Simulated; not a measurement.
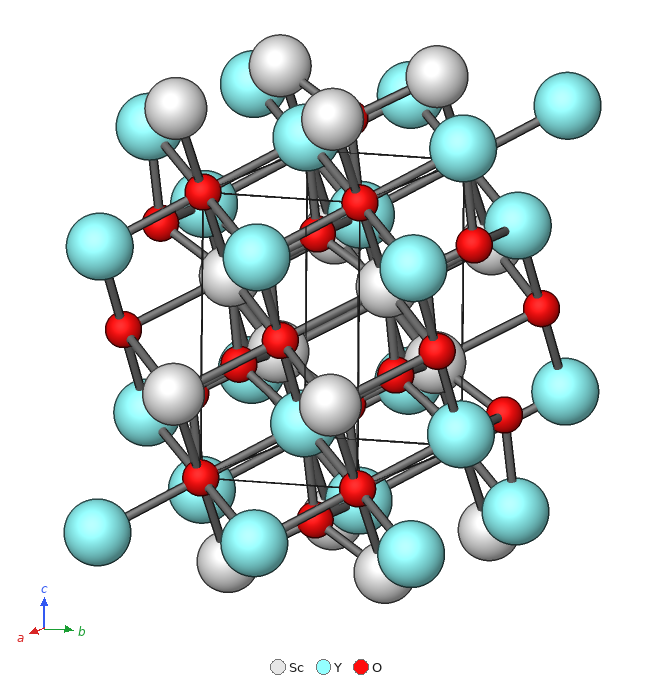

Shown here is a ball-and-stick view of the crystal, taken slightly off an axis. The edges of the conventional unit cell are marked. Periodic images bonded to atoms of the box are shown as well.

YScO$_{3}$, space group P2/m (No. 10), a = 5.741 Å, b = 3.553 Å, c = 6.057 Å, α = 90.00°, β = 91.19°, γ = 90.00°. Starting structure: a structure type filled with these elements by a generator (whether the compound takes this form wasn't checked). Earlier steps of the study, as a rule a relaxation of our own, may have changed the cell and positions, so they can lie some per cent off the listed ones. It went into a calculation with the program.

This one geometry was computed with an electronic-structure code (DFT, plane waves, PAW) at five levels of theory: PBE with spin-orbit coupling, r2SCAN, PBE, PBE0 and HSE06. It was relaxed beforehand with r2SCAN.

Which level gives the highest pressure at this volume, and what does that say about its equilibrium volume?

Answer. Highest: PBE with spin-orbit coupling (2.9 GPa) and PBE (2.9 GPa), which points to the largest equilibrium volume. Lowest, with the smallest volume: PBE0 (-1.0 GPa) and HSE06 (-1.1 GPa). Levels within 0.5 GPa of each other can't be told apart.

How does the band gap change with the level of theory?

Answer. PBE with spin-orbit coupling: a gap of 3.58 eV, indirect; PBE: a gap of 3.58 eV, indirect; r2SCAN: a gap of 4.04 eV, indirect; HSE06: a gap of 5.19 eV, indirect; PBE0: a gap of 5.94 eV, indirect.

Collect the results in a table.

Answer.
| level | cutoff (eV) | k-mesh of the run's cell | gap (eV) | pressure (GPa) |
| --- | --- | --- | --- | --- |
| PBE with spin-orbit coupling | 420 | 4×8×4 | 3.58 | 2.9 |
| r2SCAN | 500 | 4×8×4 | 4.04 | 0.0 |
| PBE | 420 | 4×8×4 | 3.58 | 2.9 |
| PBE0 | 420 | 4×4×4 | 5.94 | -1.0 |
| HSE06 | 420 | 4×4×4 | 5.19 | -1.1 |

Gaps are taken on the k-mesh or band path of each run.

Time and hardware: 5 timed runs behind this (inputs of 10 atoms) took 11 s to 3.3 min of wall time each (median 57 s), on 4 threads of Arm Neoverse V1. Among them: PBE band structure, 11 s; r2SCAN single point, 17 s; PBE0 single point, 3.3 min; HSE06 single point, 3.3 min. Launch command: `dft run input.yaml --threads 4 --pin off --max-ram 6451MiB --backend cpu --events-out ev --progress --plain --runs-dir out`. This isn't a like-for-like benchmark. The hosts were shared, and the program was a development build.
